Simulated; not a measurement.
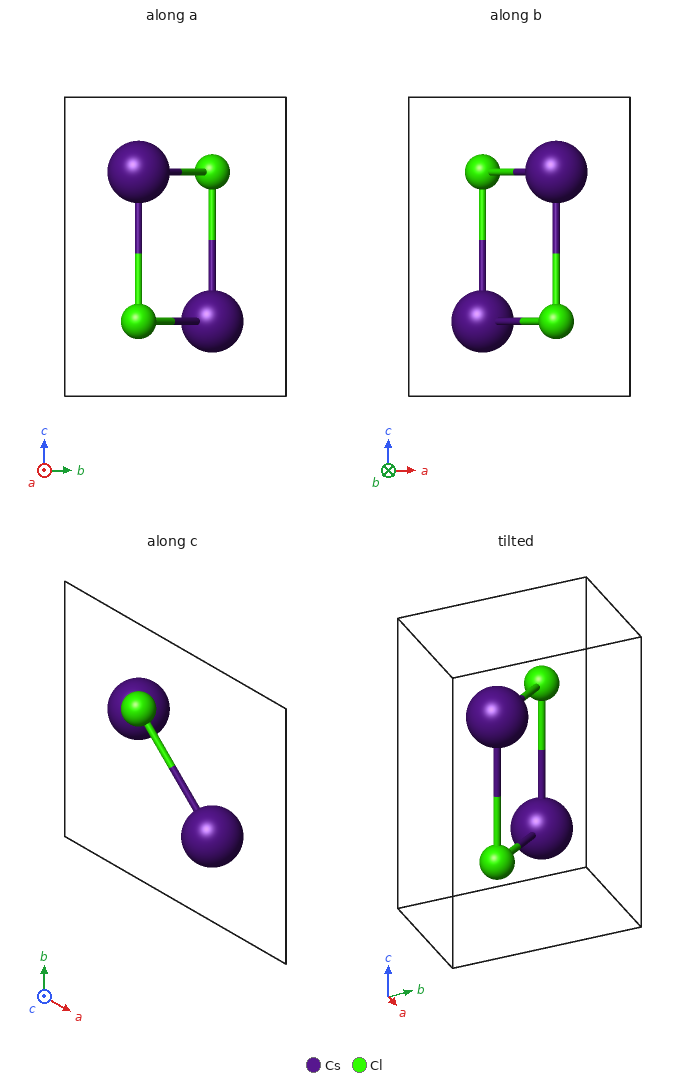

Ball-and-stick representation of a periodic structure, projected along the a axis, along the b axis, along the c axis and slightly off an axis. The wireframe shows the conventional unit cell.

Lattice parameters: a = 5.9386 Å, b = 5.9386 Å, c = 6.9542 Å, α = 90.000°, β = 90.000°, γ = 120.000°.

**Write down what is shown as a CIF in P1 with every atom of the cell.**

```cif
data_structure
_symmetry_space_group_name_H-M 'P 1'
_symmetry_Int_Tables_number 1
_cell_length_a 5.9386
_cell_length_b 5.9386
_cell_length_c 6.9542
_cell_angle_alpha 90.000
_cell_angle_beta 90.000
_cell_angle_gamma 120.000
_cell_volume 212.40
loop_
_atom_site_label
_atom_site_type_symbol
_atom_site_fract_x
_atom_site_fract_y
_atom_site_fract_z
_atom_site_occupancy
Cs1 Cs 0.3333 0.6667 0.2500 1
Cs2 Cs 0.6667 0.3333 0.7500 1
Cl1 Cl 0.6667 0.3333 0.2500 1
Cl2 Cl 0.3333 0.6667 0.7500 1
```

The cell started as a structure type filled with these elements by a generator (whether the compound takes this form wasn't checked). Earlier steps of the study may have refined or changed the cell and positions. It was set up as input for a calculation with the program.

Cost: the run behind this (4 atoms in its input) was stopped at its time limit after 16 min of wall time on 4 threads of Arm Neoverse N1, with a peak memory of 3.6 GiB. Command: `dft run input.yaml --threads 4 --pin off --max-ram 5529MiB --backend cpu --events-out ev --progress --plain --runs-dir out`. The host was shared with other jobs. The program was a development build.
